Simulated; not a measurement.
System: CdS, space group I-43m (No. 217) (cell built by us, not taken from a database).

The given structure:
```yaml
crystal:
  lattice:
    - [-4.04237, 4.04237, 4.04237]
    - [4.04237, -4.04237, 4.04237]
    - [4.04237, 4.04237, -4.04237]
  atoms:
    - { symbol: Cd, position: [0.32147, 0.32147, 0.32147] }
    - { symbol: Cd, position: [0.00000, 0.00000, 0.67853] }
    - { symbol: Cd, position: [0.00000, 0.67853, 0.00000] }
    - { symbol: Cd, position: [0.67853, 0.00000, 0.00000] }
    - { symbol: S, position: [0.67383, 0.67383, 0.67383] }
    - { symbol: S, position: [0.00000, 0.00000, 0.32617] }
    - { symbol: S, position: [0.00000, 0.32617, 0.00000] }
    - { symbol: S, position: [0.32617, 0.00000, 0.00000] }
```

Computed with an electronic-structure code: infrared-active and silent optical phonons at the zone centre of an insulator with atoms at rest in the given cell, intensity summed over the level, zero macroscopic field, imaginary frequencies are negative; PAW. Level: PBE, no spin polarisation.

wave cutoff 420 eV; k mesh 6×6×6; occupations fixed; pressure 0 GPa.

Predict the infrared spectrum of the zone-centre phonons.

The strongest infrared line is at 208.1 cm⁻¹, followed by 303.1 (84 % of it) and 133.8 (7 % of it).

```
frequency (cm⁻¹)  degeneracy  infrared ((D/Å)²/amu)
            44.8           3                      0
            60.8           2                      0
            96.2           1                      0
           133.8           3                      2
           185.6           2                      0
           198.3           3                      0
           208.1           3                   26.7
           303.1           3                   22.4
           363.6           1                      0
```

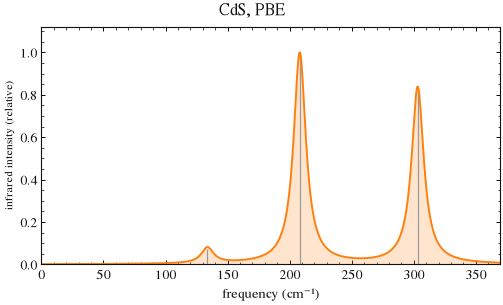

Lines are broadened by Lorentzians of 12 cm⁻¹ full width; the spectrum is scaled to its strongest line. These are zero-field (TO) frequencies; inactive modes don't show.

Note: response not fully shown to be converged on the k mesh.

Run time: the PBE phonon run behind this took 22 min on one thread of Arm Neoverse V1, with a peak memory of 2.3 GiB. Command: `dft run input.yaml --threads 1 --pin off --max-ram 2560MiB --backend cpu --events-out ev --progress --plain --runs-dir out`. The host was shared with other jobs. The program was a development build.
